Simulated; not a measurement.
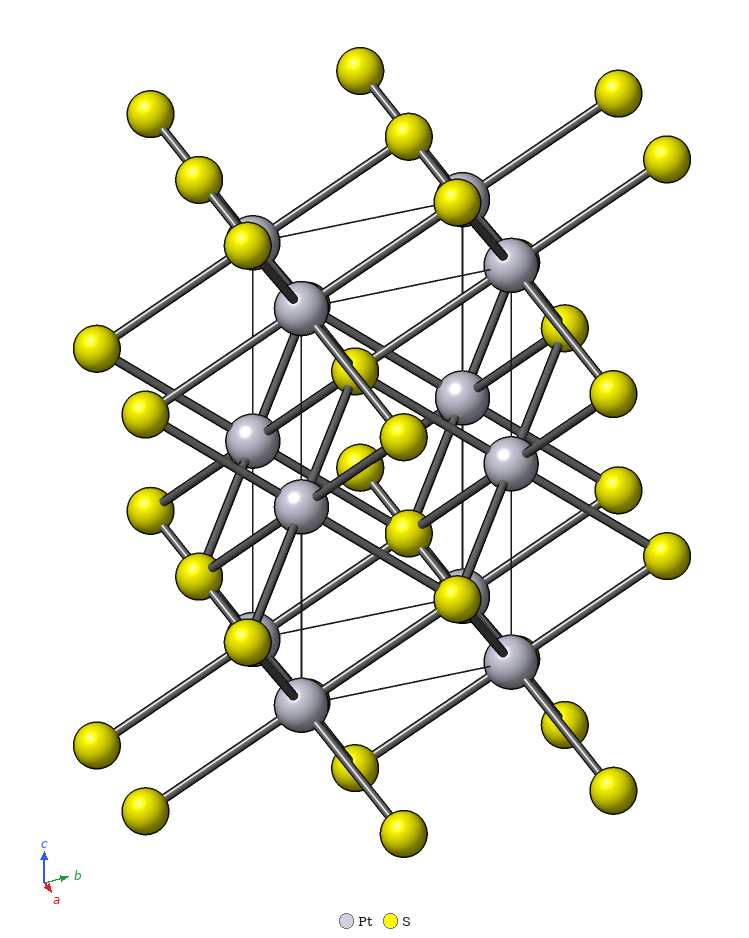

The image is a ball-and-stick drawing of a crystal, viewed slightly off an axis. The wireframe shows the conventional unit cell. Periodic images bonded to atoms of the box are shown as well.

PtS, nickel arsenide (NiAs) type, space group P6_3/mmc (No. 194), a = 3.739 Å, b = 3.739 Å, c = 5.571 Å, α = 90.00°, β = 90.00°, γ = 120.00°. Its origin is a structure type filled with these elements by a generator (whether the compound takes this form wasn't checked). Earlier steps of the study, as a rule a relaxation of our own, may have changed the cell and positions, so they can lie some per cent off the listed ones. An electronic-structure calculation with the program was run on it.

This one geometry was computed with an electronic-structure code (DFT, plane waves, PAW) at four levels of theory: PBE with spin-orbit coupling, LDA, r2SCAN and PBEsol.

Q: Which level gives the highest pressure at this volume, and what does that say about its equilibrium volume?

A: Highest: PBE with spin-orbit coupling (0.3 GPa), which points to the largest equilibrium volume. Lowest, with the smallest volume: LDA (-9.6 GPa). Levels within 0.5 GPa of each other can't be told apart.

Q: How does the band gap change with the level of theory?

A: All levels give a metal.

Q: Collect the results in a table.

A:
| level | cutoff (eV) | k-mesh of the run's cell | gap (eV) | pressure (GPa) | absolute moment (μB/atom) |
| --- | --- | --- | --- | --- | --- |
| PBE with spin-orbit coupling | 420 | 10×10×6 | metal | 0.3 | 0.00 |
| LDA | 420 | 10×10×6 | metal | -9.6 | 0.00 |
| r2SCAN | 500 | 10×10×6 | metal | -2.7 | 0.00 |
| PBEsol | 420 | 10×10×6 | metal | -6.6 | 0.00 |

Gaps are taken on the k-mesh, the band path or extra points of each run.

Wall-clock times with 4 atoms in the input: LDA single point, 1.9 s; PBEsol single point, 2 s; r2SCAN single point, 10 s; PBE single point with spin-orbit coupling, 19 s. They ran on 2 threads of AMD EPYC 9R45 (Zen 5). Launch command: `dft run input.yaml --threads 2 --pin off --max-ram 2662MiB --backend cpu --events-out ev --progress --plain --runs-dir out`. This isn't a like-for-like benchmark. The hosts were shared, so the times are rough. The program was a development build.
